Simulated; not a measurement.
VSe: single-point calculation (part 2 of 2)

The same run, continued: VSe (P4₂/mmc, 4 atoms in the cell); DFT LDA, spin-orbit coupling, plane waves, PAW; cutoff 420 eV, 4×4×4 k-mesh, Gaussian smearing of 0.05 eV. The structure was built on a prototype by a generator; it need not be a known phase. It belongs to a series of runs on one base structure; here: canted directions held.

Geometry of the input (Å; fractional positions):
```
4.4503  0.0000  0.0000
0.0000  4.4503  0.0000
0.0000  0.0000  5.5406
V  0.0000  0.5000  0.0000
V  0.5000  0.0000  0.5000
Se 0.0000  0.0000  0.2500
Se 0.0000  0.0000  0.7500
```

Output, continued:
```
--- Magnetisation constraints (ε_frz = 1.0e-4 eV) ---
  site  kind           target                            achieved (μB)             |Δ|max (μB)  g (eV/μB)                   λ_eff  esc  ok   flags
  0     per_site_axis  ê (+0.000, +0.000, +1.000) ≥0.00  (-0.003, +0.000, +2.541)  3.26e-3      (-6.5e-3, +0.0e0, +0.0e0)   1.000  0    yes
  1     per_site_axis  ê (+0.500, +0.000, +0.866) ≥0.00  (+1.273, +0.000, +2.198)  2.88e-3      (+5.8e-3, +0.0e0, -3.3e-3)  1.000  0    yes
Free energy (F): -16485.390995 eV
Harris-Foulkes:  -16485.390995 eV  (|F-HF|=2.87e-8)
Internal energy: -16485.381912 eV  (E = F + TS)
E sigma→0 (E₀):  -16485.386453 eV
Entropy (-TS):   -0.009083 eV (-2.271 meV/atom)
Fermi energy:    7.175967 eV
--- Per-component energies (eV) ---
  E_band       = -1353.791579
  E_kinetic    = 904.128290
  E_local      = -8908.731127  (includes V_loc(G=0)·N_el)
  E_nonlocal   = -1244.444809
  E_hartree    = 4198.782423
  E_xc         = -458.658476
  E_vxc        = -517.535638  (∫ρ·V_xc dr)
  E_paw        = -5787.650217  (= ΣΔE_a)
  E_vpaw       = 15.226357  (= ΣTr[D̂ρ^β])
  E_aug_tail   = -0.000751  (compensation charges beyond the density's cutoff)
  E_constr_dc  = 0.000043  (∫m·b dr)
  E_ewald      = -5193.949947
  E_core_change = 5.142702  (= ΣΔE_core)
  E_smearing   = -0.009083  (= −TS)
  E_closure    = 0.000000  (closes the sum)
  E_penalty    = 0.000021  (constraint; not in F)
  Σ components = -16485.390995   (vs F -16485.390995, Δ=0.00e0)
--- Forces (eV/Å), atoms counted from 1 ---
  atom   1  V      0.00000000     0.00000000    -0.00000000
  atom   2  V     -0.00000000     0.00000000    -0.00000000
  atom   3  Se    -0.00332454     0.00000000    -0.00008262
  atom   4  Se     0.00332454     0.00000000     0.00008262
  max |Σ_I F_I| component: 1.95e-18 eV/Å
--- Stress (GPa, compression-positive) ---
      -10.348674       0.000000      -0.004479
        0.000000     -10.348486      -0.000000
       -0.003930      -0.000000       1.367187
  P = ⅓ Tr σ = -6.4433 GPa (-64.433 kbar)
--- Band table (eV; the first three rows and the last of 30) ---
  k-point 0: bands = ["-57.1109", "-57.1102", "-54.6217", "-54.6210", "-41.8243", "-41.8225", "-41.8170", "-41.8147", "-41.7541", "-41.7525", "-41.7460", "-41.7443", "-40.9368", "-40.9331", "-40.9216", "-40.9174", "-40.9043", "-40.8972", "-40.8972", "-40.8898", "-40.8434", "-40.8428", "-40.8283", "-40.8277", "-31.6817", "-31.6735", "-31.3664", "-31.3449", "-31.0740", "-31.0619", "-29.1927", "-29.1720", "-28.8091", "-28.7592", "-28.5588", "-28.5313", "-7.7830", "-7.7243", "-5.1074", "-5.1011", "0.1329", "0.3730", "3.1541", "3.3287", "3.3835", "3.5537", "3.5695", "3.7021", "4.1232", "4.3126", "5.0223", "6.1893", "6.2975", "6.4179", "6.8073", "6.8659", "7.0127", "7.0290", "7.6222", "8.1273", "8.5936", "8.7627", "9.1138", "9.2260", "9.2472", "9.2583", "9.5540", "9.6299", "9.6634", "9.9010"]
  k-point 1: bands = ["-57.1109", "-57.1103", "-54.6217", "-54.6210", "-41.8232", "-41.8213", "-41.8180", "-41.8158", "-41.7538", "-41.7527", "-41.7458", "-41.7446", "-40.9346", "-40.9309", "-40.9239", "-40.9198", "-40.9032", "-40.8982", "-40.8961", "-40.8909", "-40.8433", "-40.8429", "-40.8282", "-40.8278", "-31.6815", "-31.6738", "-31.3662", "-31.3452", "-31.0739", "-31.0620", "-29.1927", "-29.1721", "-28.8089", "-28.7594", "-28.5587", "-28.5314", "-7.5242", "-7.4678", "-5.7433", "-5.7154", "1.2849", "1.5197", "3.1001", "3.1933", "3.4045", "3.5647", "3.7571", "3.8068", "4.1319", "4.2715", "5.2362", "6.2519", "6.3458", "6.4799", "6.4920", "6.7984", "7.0953", "7.1034", "7.2356", "7.3581", "7.6378", "8.1508", "8.6825", "9.0495", "9.0864", "9.1387", "9.1537", "9.3707", "9.3857", "9.4059"]
  k-point 2: bands = ["-57.1108", "-57.1103", "-54.6216", "-54.6211", "-41.8205", "-41.8205", "-41.8185", "-41.8185", "-41.7533", "-41.7533", "-41.7452", "-41.7452", "-40.9293", "-40.9293", "-40.9254", "-40.9254", "-40.9007", "-40.9007", "-40.8935", "-40.8935", "-40.8431", "-40.8431", "-40.8280", "-40.8280", "-31.6813", "-31.6740", "-31.3660", "-31.3455", "-31.0737", "-31.0622", "-29.1926", "-29.1721", "-28.8088", "-28.7596", "-28.5587", "-28.5314", "-6.7846", "-6.7846", "-6.7351", "-6.7351", "3.0719", "3.0720", "3.4695", "3.4703", "3.7975", "3.8009", "3.8557", "3.8632", "4.1352", "4.1475", "4.2073", "4.2161", "5.9313", "5.9313", "6.6381", "6.6383", "7.1162", "7.1188", "7.2270", "7.2288", "7.3713", "7.3713", "8.5943", "8.5946", "8.9092", "8.9093", "9.1235", "9.1251", "9.4474", "9.4474"]
  k-point 29: bands = ["-57.1107", "-57.1103", "-54.6215", "-54.6210", "-41.8204", "-41.8204", "-41.8184", "-41.8184", "-41.7533", "-41.7533", "-41.7452", "-41.7452", "-40.9292", "-40.9292", "-40.9252", "-40.9252", "-40.9006", "-40.9006", "-40.8933", "-40.8933", "-40.8431", "-40.8431", "-40.8281", "-40.8281", "-31.6839", "-31.6762", "-31.3669", "-31.3451", "-31.0766", "-31.0642", "-29.1975", "-29.1770", "-28.8090", "-28.7590", "-28.5607", "-28.5327", "-6.5132", "-6.5132", "-6.4898", "-6.4898", "2.3738", "2.3743", "2.8001", "2.8112", "2.8847", "2.8970", "3.2378", "3.2395", "4.0667", "4.0673", "4.3430", "4.3434", "6.2371", "6.2377", "6.6347", "6.6350", "7.2372", "7.2375", "7.3895", "7.3901", "7.8676", "7.8680", "8.1016", "8.1020", "8.6548", "8.6553", "9.1190", "9.1192", "9.5353", "9.5364"]
--- Löwdin populations: 4 sites ---
  site symbol       q [e]
     0      V     12.4166
     1      V     12.4164
     2     Se     16.4160
     3     Se     16.4160
  spilling = 0.005776 (of n_electrons = 58.000000)
--- Occupation matrices: 2 shells (Löwdin-built; ε = 2.00e-2, provisional) ---
  V0 d_3D: site group D2h (mmm)
  V0 d_3D spinor Tr n = 3.8821  λ = 0.016 0.023 0.035 0.110 0.202 0.452 0.553 0.746 0.871 0.874  [3× xz 0.33 E1/2g(1.00) | x2-y2 0.81 E1/2g(1.00) | yz 1.00 E1/2g(1.00) | yz 1.00 E1/2g(1.00) | x2-y2 0.99 E1/2g(1.00) | xz 1.00 E1/2g(1.00) | 2× xy 0.50 E1/2g(1.00)]
  V1 d_3D: site group D2h (mmm)
  V1 d_3D spinor Tr n = 3.8819  λ = 0.016 0.023 0.035 0.110 0.202 0.452 0.553 0.745 0.871 0.875  [3× xy 0.33 E1/2g(1.00) | x2-y2 0.81 E1/2g(1.00) | xz 1.00 E1/2g(1.00) | xz 1.00 E1/2g(1.00) | x2-y2 0.99 E1/2g(1.00) | yz 0.99 E1/2g(1.00) | 2× xy 0.50 E1/2g(1.00)]
  Tr n, λ and their labels are of the run-group-symmetrised matrices; stabiliser: 4 of 32 elements of G0×{1,Θ} (closed), max defect 1.3e-15 at τ = 4.2e-3
```

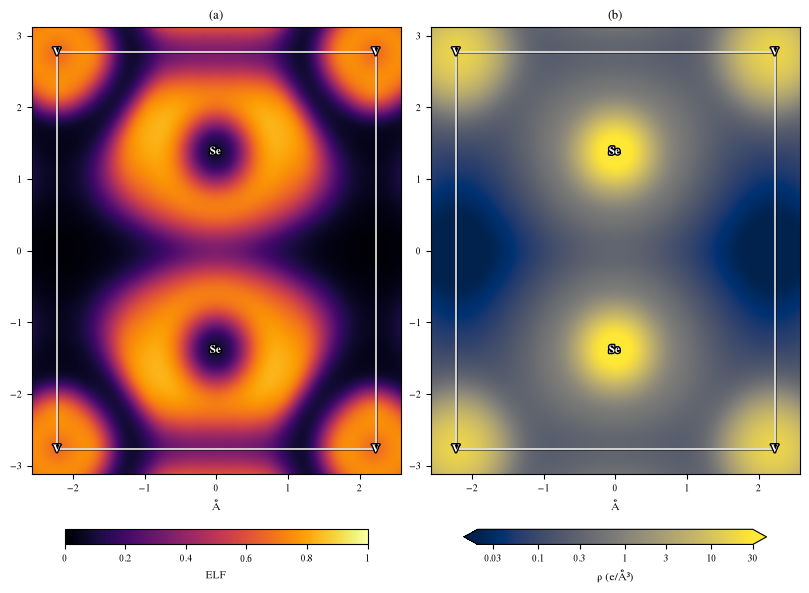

**Figure 1.** (a) electron localisation function; (b) valence pseudo-density on the (100) plane of the calculation cell. V–Se (2.62 Å): ρ at the midpoint is about 0.35 e/Å³; the ELF is about 0.50 at the midpoint; a polar contact without a shared pair, in a metal. Se–Se (2.77 Å): ρ at the midpoint is about 0.33 e/Å³; the ELF peaks at about 0.70 between the atoms. Away from the nuclei the density in this plane falls to 0.01 e/Å³ at its lowest. The strong features right at V lie inside the PAW spheres (semicore, d or f shells) and say nothing about bonding. The fields are those of the smooth PAW valence density.

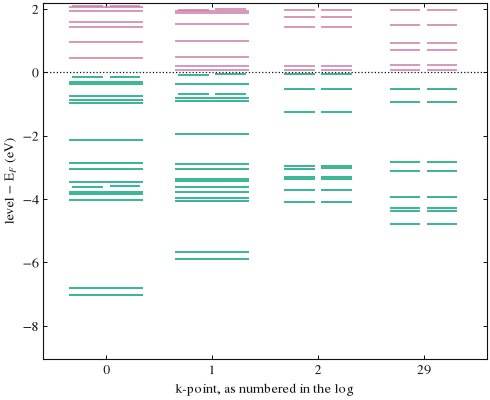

**Figure 2.** Kohn–Sham levels near the Fermi level (dotted) at the few k-points that the log prints; levels within 0.02 eV of each other stand side by side. The system is metallic on the full mesh.

Key numbers:

```tsv
quantity	value
outcome	converged
space group (tolerance 0.01 Å)	P4₂/mmc (131)
electrons treated	58
free energy	−16485.3910 eV
Fermi energy	7.176 eV
gap on the k-point mesh	none (metallic)
net moment of the cell	6.17 μB
integrated absolute moment	6.71 μB
pressure	−6.44 GPa
largest force (length of the vector)	0.003 eV/Å
wall time	1.8 min (CPU time 3.6 min)
peak memory	0.93 GiB
```

Notes on the run: the SCF threshold is looser than advised for the printed stress.

Hardware: 2 threads of Arm Neoverse N1. The host was shared with other jobs. The program was a development build.
